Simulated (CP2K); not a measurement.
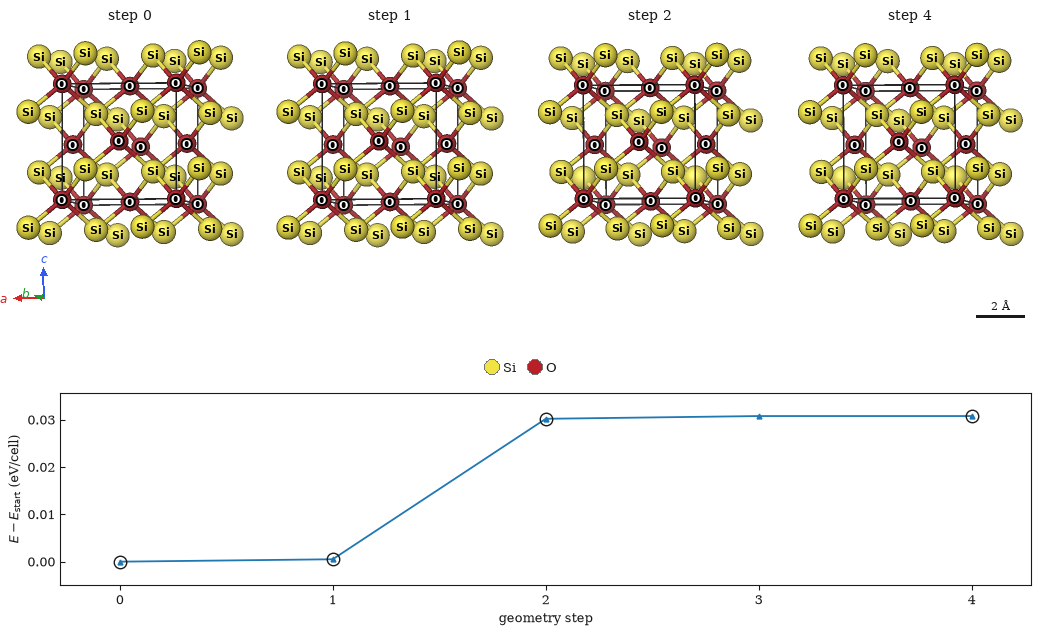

Frames of a relaxation of crystalline SiO (a generated structure, set up in F-43m), marked on the history of the run. A ball-and-stick model of the conventional cell (4 times the calculation's cell), seen from a free direction. Lengths and directions refer to the drawn axes.

The run lets cell and atoms move.

Theory: Kohn-Sham DFT of a periodic cell, PBE, GTH-PBE with UZH-DZVP basis (CP2K).

Input file:
```
&GLOBAL
  PROJECT sio_vcrelax
  RUN_TYPE CELL_OPT
  PRINT_LEVEL LOW
&END GLOBAL
&FORCE_EVAL
  METHOD QS
  STRESS_TENSOR ANALYTICAL
  &DFT
    BASIS_SET_FILE_NAME BASIS_MOLOPT_UZH
    POTENTIAL_FILE_NAME POTENTIAL_UZH
    &MGRID
      CUTOFF 600
      REL_CUTOFF 60
      NGRIDS 5
    &END MGRID
    &QS
      METHOD GPW
      EPS_DEFAULT 1.0E-10
      EXTRAPOLATION USE_PREV_P
    &END QS
    &KPOINTS
      SCHEME MONKHORST-PACK 7 7 7
      GAMMA_CENTERED T
    &END KPOINTS
    &SCF
      SCF_GUESS ATOMIC
      EPS_SCF 1.0E-6
      MAX_SCF 100
      ADDED_MOS 10
      CHOLESKY OFF
      EPS_EIGVAL 1.0E-7
      &DIAGONALIZATION ON
        ALGORITHM STANDARD
      &END DIAGONALIZATION
      &MIXING ON
        METHOD BROYDEN_MIXING
        ALPHA 0.4
        BETA 1.5
        NBUFFER 8
      &END MIXING
      &SMEAR ON
        METHOD FERMI_DIRAC
        ELECTRONIC_TEMPERATURE 580.23
      &END SMEAR
    &END SCF
    &XC
      &XC_FUNCTIONAL
        &GGA_X_PBE
        &END GGA_X_PBE
        &GGA_C_PBE
        &END GGA_C_PBE
      &END XC_FUNCTIONAL
    &END XC
    &PRINT
      &KPOINTS ON
      &END KPOINTS
      &MULLIKEN ON
        &EACH
          CELL_OPT 0
        &END EACH
        ADD_LAST NUMERIC
      &END MULLIKEN
      &MO ON
        ENERGIES T
        OCCUPATION_NUMBERS T
        &EACH
          QS_SCF 0
          CELL_OPT 0
        &END EACH
        ADD_LAST NUMERIC
      &END MO
      &LOWDIN ON
        &EACH
          CELL_OPT 0
        &END EACH
        ADD_LAST NUMERIC
      &END LOWDIN
      &HIRSHFELD ON
        SHAPE_FUNCTION DENSITY
        &EACH
          CELL_OPT 0
        &END EACH
        ADD_LAST NUMERIC
      &END HIRSHFELD
    &END PRINT
  &END DFT
  &SUBSYS
    &CELL
      A 3.4416866939 0.0000000000 0.0000000000
      B 1.7208433470 2.9805881088 0.0000000000
      C 1.7208433470 0.9935293696 2.8101254182
      PERIODIC XYZ
    &END CELL
    &COORD
      SCALED
      Si  0.7500000000 0.7500000000 0.7500000000
      O   0.0000000000 0.0000000000 0.0000000000
    &END COORD
    &KIND Si
      BASIS_SET DZVP-MOLOPT-PBE-GTH-q4
      POTENTIAL GTH-PBE-q4
    &END KIND
    &KIND O
      BASIS_SET DZVP-MOLOPT-PBE-GTH-q6
      POTENTIAL GTH-PBE-q6
    &END KIND
    &PRINT
      &ATOMIC_COORDINATES ON
      &END ATOMIC_COORDINATES
      &CELL ON
      &END CELL
    &END PRINT
  &END SUBSYS
  &PRINT
    &FORCES ON
    &END FORCES
    &STRESS_TENSOR ON
    &END STRESS_TENSOR
  &END PRINT
&END FORCE_EVAL
&MOTION
  &CELL_OPT
    OPTIMIZER BFGS
    MAX_ITER 40
    MAX_FORCE [eV*angstrom^-1] 0.03
    RMS_FORCE [eV*angstrom^-1] 0.03
    MAX_DR 1.0E-2
    RMS_DR 1.0E-2
    EXTERNAL_PRESSURE [bar] 50000.0
    PRESSURE_TOLERANCE [bar] 500
    KEEP_SPACE_GROUP T
  &END CELL_OPT
  &PRINT
    &TRAJECTORY ON
    &END TRAJECTORY
    &CELL ON
    &END CELL
    &FORCES ON
    &END FORCES
    &STRESS ON
    &END STRESS
    &RESTART OFF
    &END RESTART
    &RESTART_HISTORY OFF
    &END RESTART_HISTORY
  &END PRINT
&END MOTION
```

Launched with:
```bash
OMP_NUM_THREADS=1 cp2k.psmp -i sio_vcrelax.inp -o sio_vcrelax.out
```

Q: What happens along the run?

A: No atom moves by more than 0.005 Å relative to the cell. The drawn cell changes as follows: a = c 4.867 → 4.765 Å (−2.1 %), b 4.867 → 4.778 Å (−1.8 %), α 90.0° → 89.5°, β 90.0° → 89.4°, γ 90.0° → 89.5°; the volume changes by −5.9 %. Near-neighbour distances that change, for instance: O–Si 2.108 → 2.058 Å, O–Si 2.108 → 2.084 Å. Within 0.06 Å the space group is F-43m at the start and F-43m at the end; at a tighter tolerance it can be lower. Over 4 geometry steps the energy rises by 30.8 meV per cell of the calculation. With the target pressure of 5 GPa, the enthalpy E + pV changes by −22.7 meV per cell of the calculation. From step 0 to 1: volume −0.2 %, energy +0.5 meV per cell of the calculation. From step 1 to 2: volume −5.7 %, energy +29.7 meV per cell of the calculation. From step 2 to 4: energy +0.6 meV per cell of the calculation.

The PBE cell relaxation behind this (2 atoms in its input) took 69 s on one thread of Arm Neoverse V2. The host was shared with other jobs.
